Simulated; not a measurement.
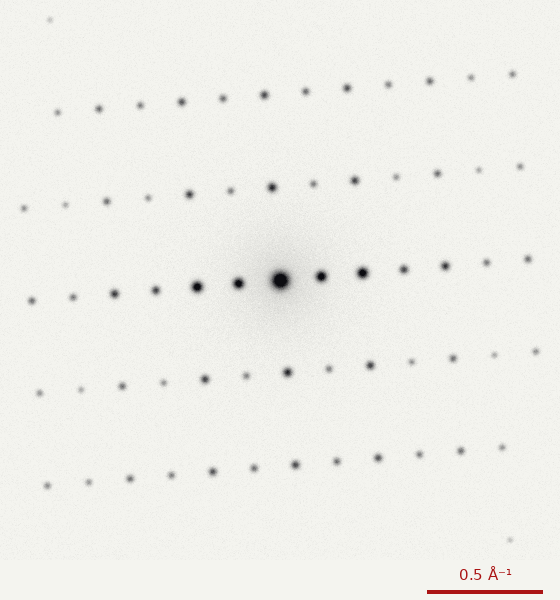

Computed electron diffraction pattern, 200 kV, single scattering only, B = 0.3 Å².

It belongs to GdCl3, space group Pm-3m (No. 221), a = 5.50 Å. Structure: the input geometry of an electronic-structure calculation (not necessarily at equilibrium); the starting structure was generated, so it need not be a known form of this composition.

**Determine the zone axis from the geometry of the pattern.**

The spots form a rectangular net whose two shortest vectors correspond to d = 5.50 Å and 2.46 Å, 90.0° apart. They index as 0 0 1 and 1 -2 0, so the zone axis is [210] (or an equivalent direction of <210>).

Cost: the PBEsol single point behind this (4 atoms in its input) took 9.9 s (wall time) on 4 threads (processor not recorded). The program was a development build.
